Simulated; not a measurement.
System: TiO₂.

How it was computed, with an electronic-structure code: relaxed lattice of one prototype by several density functionals, zero stress, symmetry kept, spin-unpolarised plane waves.

```csv
setting,value
prototype,monoclinic host
atoms in cell,12
periodic directions,3
```

Describe the result: the volume per atom by functional. The cases: r2SCAN; PBEsol; PBE.

PBEsol gives 9.539 Å³, r2SCAN 9.673 Å³ and PBE 9.967 Å³. The lattice constant a, in Å, is 4.803 for r2SCAN, 4.781 for PBEsol and 4.855 for PBE. The lattice constant c, in Å, is 5.040 for r2SCAN, 5.003 for PBEsol and 5.104 for PBE.

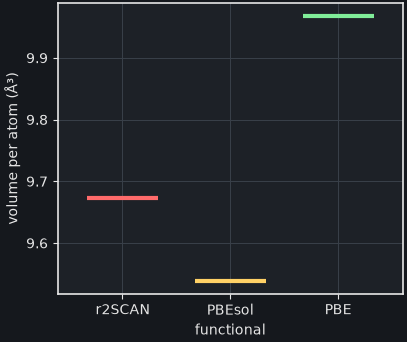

Timing: 3 timed runs behind this (inputs of 12 atoms) took 92 s to 2.6 min of wall time each, on one NVIDIA H100 GPU, with 2 threads of AMD EPYC 7R13 (Zen 3). The machines were shared, so the times are rough. The program was a development build.
